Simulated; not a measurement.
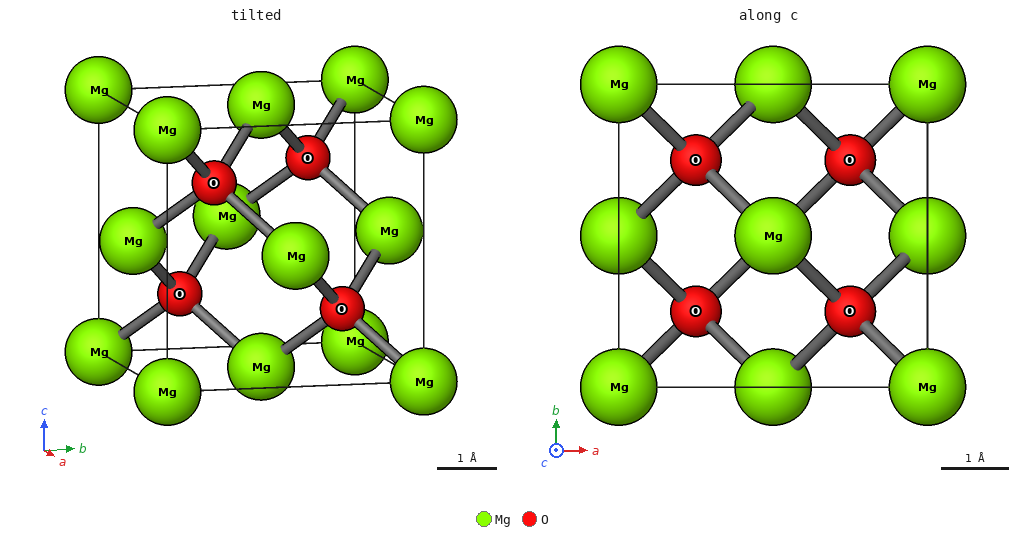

A ball-and-stick rendering, viewed slightly off an axis and along the c axis. The wireframe shows the drawn cell (a repeat of the simulation cell).

MgO, a = 4.655 Å, b = 4.564 Å, c = 4.564 Å, α = 90.00°, β = 90.00°, γ = 90.00°. Strictly the space group is I-4m2 (No. 119, within 0.01 Å). It is a distorted form of a face-centred cubic structure, space group F-43m (No. 216) within 0.25 Å: zinc blende (sphalerite type). The model was built from a structure type filled with these elements by a generator (whether the compound takes this form wasn't checked). The cell was then strained or its atoms displaced on purpose. It went into a calculation with the program.

This one geometry was computed with an electronic-structure code (DFT, plane waves, PAW) at three levels of theory: PBE, r2SCAN and HSE06. It was relaxed with r2SCAN and then strained.

Question: Which level gives the highest pressure at this volume, and what does that say about its equilibrium volume?

Answer: Highest: PBE (1.4 GPa), which points to the largest equilibrium volume. Lowest, with the smallest volume: r2SCAN (-2.4 GPa) and HSE06 (-2.4 GPa). Levels within 0.5 GPa of each other can't be told apart.

Question: How does the band gap change with the level of theory?

Answer: PBE: a gap of 3.53 eV, indirect, though the smallest direct gap is only 3 meV larger; r2SCAN: a gap of 4.20 eV, indirect, though the smallest direct gap is only 4 meV larger; HSE06: a gap of 5.13 eV, indirect, though the smallest direct gap is only 1 meV larger.

Question: Collect the results in a table.

Answer:
| level | cutoff (eV) | k-mesh of the run's cell | gap (eV) | pressure (GPa) |
| --- | --- | --- | --- | --- |
| PBE | 420 | 10×10×10 | 3.53 | 1.4 |
| r2SCAN | 500 | 10×10×10 | 4.20 | -2.4 |
| HSE06 | 420 | 6×6×6 | 5.13 | -2.4 |

Gaps are taken on the k-mesh, the band path or extra points of each run.

Wall time of the runs with 2 atoms in the input: PBE single point, 4.6 s; r2SCAN single point, 8.9 s; HSE06 single point, 58 s. They ran on 2 threads (processor not recorded). Launch command: `dft run input.yaml --threads 2 --pin off --max-ram 2211MiB --backend cpu --events-out ev --progress --plain --runs-dir out`. Each time covers all that its run computed. The program was a development build.
